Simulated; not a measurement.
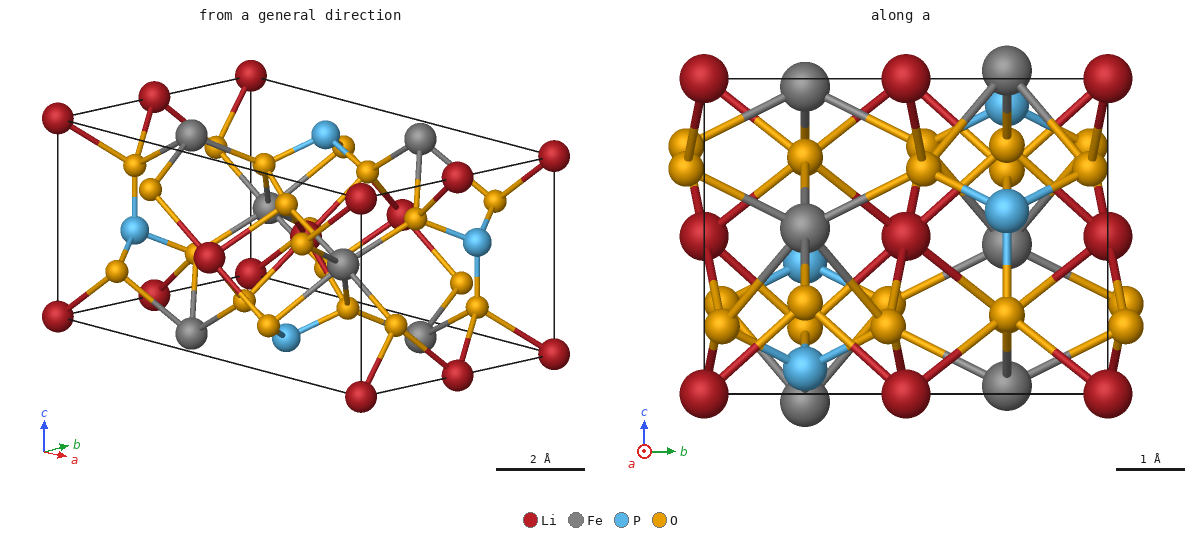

This ball-and-stick model is shown from a general direction and along the a axis. The box is the conventional unit cell; atoms on or close to its faces, edges and corners are drawn wherever they repeat.

Bonding distances used: Fe–O up to 2.57 Å, Li–O up to 2.52 Å, O–P up to 2.01 Å (cut-off distances).

Work out the formula from the picture.

Answer. LiFePO4. The cell holds 4 Li, 4 Fe, 4 P, 16 O, counting shared atoms by their share.

State the lattice type.

Answer. Primitive orthorhombic.

Which atoms are bonded to Fe?

Answer. Six O at about 2.0 to 2.3 Å.

Give the coordination environment of Li.

Answer. Six O in a distorted octahedral arrangement at about 2.1 to 2.2 Å.

In how many dimensions do the bonds extend?

Answer. The bonds build a three-dimensional framework.

The structure comes from a measured structure from the Crystallography Open Database. Earlier steps of the study may have refined or changed the cell and positions. A calculation with the program used it as input.

The run behind this (28 atoms in its input) took 71 s of wall time on 4 threads of Intel Xeon 6975P-C (Granite Rapids), with a peak memory of 2.7 GiB. The host was shared, so the time is rough. The program was a development build.
